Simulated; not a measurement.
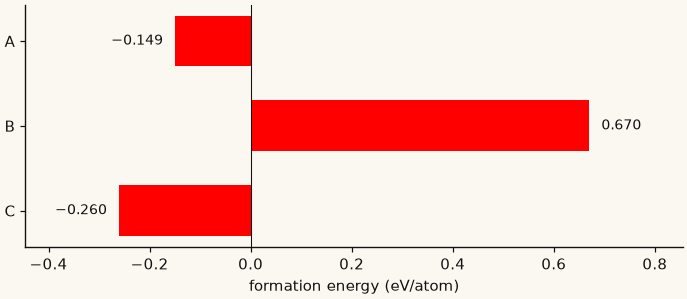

The figure shows the formation energy of each starting structure type for V₃As. The labels are replaced by letters. In alphabetical order the cases are: BiF3 (D0_3); Li3N type; Ni3Sn (D0_19).

Computed with an electronic-structure code: a formula put on the sites of a structure type, uncorrected energy per atom over the elements' standard states (H N O F Cl as gases), plane-wave PAW DFT, cell and atoms relaxed at 0 K and 0 GPa, spin start parallel or as listed, metals to 4 meV/atom. Level: PBE, no spin polarisation.

```
    setting   value
wave cutoff  420 eV
```

The names give the starting types; a cell can relax into another structure.

**Which letter stands for which starting structure type?**

A: BiF3 (D0_3) (−0.149 eV/atom); B: Li3N type (0.670 eV/atom); C: Ni3Sn (D0_19) (−0.260 eV/atom).

Timing: 3 timed runs behind this (PBE cell relaxation; inputs of 4 to 8 atoms) took 6.9 to 42 s of wall time each, on one thread of AMD EPYC 9B45 (Zen 5). The hosts were shared with other jobs. The program was a development build.
